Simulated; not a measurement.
System: ZrH₂, space group Fm-3m (No. 225) (cell built by us, not taken from a database).

Input of the run:
```
crystal:
  lattice:
    - [0.0, 2.3817785643, 2.3817785643]
    - [2.3817785643, 0.0, 2.3817785643]
    - [2.3817785643, 2.3817785643, 0.0]
  atoms:
    - { symbol: Zr, position: [0.0, 0.0, 0.0] }
    - { symbol: H, position: [0.25, 0.25, 0.25] }
    - { symbol: H, position: [0.75, 0.75, 0.75] }
basis:
  ecutwfc: 420
  ecutrho_ratio: 4
kpoints:
  mp_grid: { grid: [12, 12, 12] }
hamiltonian:
  xc: pbesol
scf:
  occupations: { method: gaussian, width: 0.15 }
output: {}
phonons:
  method: fd
  supercell: [2, 2, 2]
  qpath:
    path:
      - [[0.0, 0.0, 0.0], [0.5, 0.0, 0.5], [0.625, 0.25, 0.625]]
      - [[0.375, 0.375, 0.75], [0.0, 0.0, 0.0], [0.5, 0.5, 0.5], [0.5, 0.25, 0.75], [0.5, 0.0, 0.5]]
    npoints: 6
  temperatures: { t_min: 0, t_max: 1000, t_step: 100 }
```

Run as:
```bash
dft run input.yaml --threads 4 --pin off --max-ram 8192MiB --backend cpu --events-out ev --progress --plain --runs-dir out
```

Calculation: plane-wave density functional theory, PAW datasets, Gaussian smearing 0.15 eV: harmonic lattice thermodynamics at fixed volume from displacements in the supercell given; kB is Boltzmann's constant. Level: PBEsol, no spin polarisation.

- PAW set: soft_2
- wave cutoff: 420 eV
- k mesh of unit cell: 12×12×12
- supercell: (2, 2, 2)

Describe the result: the phonon free energy and phonon entropy against temperature. The temperature takes the values 100, 200, 300, 400, 500, 600, 700, 800, 900, 1000 K.

The phonon free energy falls from 157 meV/atom at temperature 100 K to −10 meV/atom at 1000 K. The phonon entropy rises from 0.358 kB/atom at temperature 100 K to 3.584 kB/atom at 1000 K. The zero point phonon energy is 158 meV/atom.

| temperature (K) | phonon free energy (meV/atom) | phonon entropy (kB/atom) |
| --- | --- | --- |
| 100 | 157 | 0.358 |
| 200 | 152 | 0.890 |
| 300 | 142 | 1.301 |
| 400 | 130 | 1.679 |
| 500 | 114 | 2.045 |
| 600 | 94 | 2.394 |
| 700 | 72 | 2.724 |
| 800 | 48 | 3.031 |
| 900 | 20 | 3.318 |
| 1000 | −10 | 3.584 |

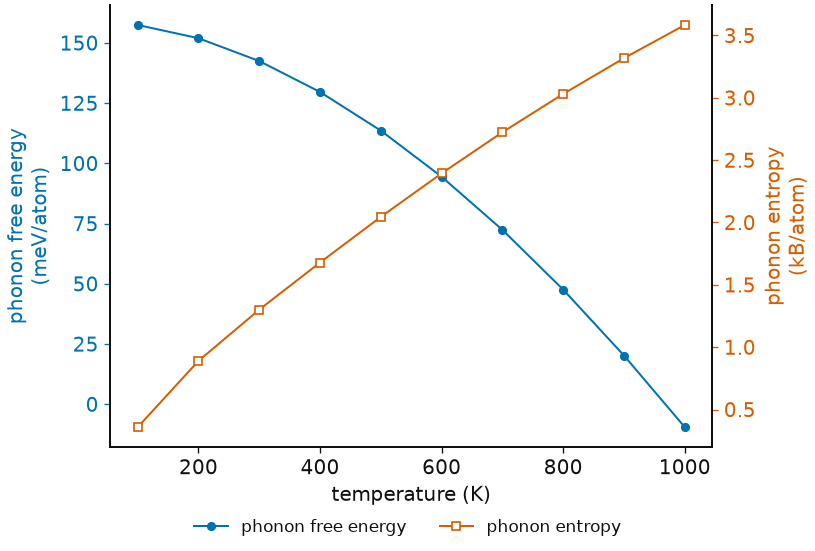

Note: a metal or a gap under 0.1 eV, low and unstable modes depend on mesh and smearing.

Time and hardware: the PBEsol phonon run behind this took 16 s of wall time on 4 threads of Intel Xeon Platinum 8488C (Sapphire Rapids), with a peak memory of 1.2 GiB. The host was shared, and the program was a development build.
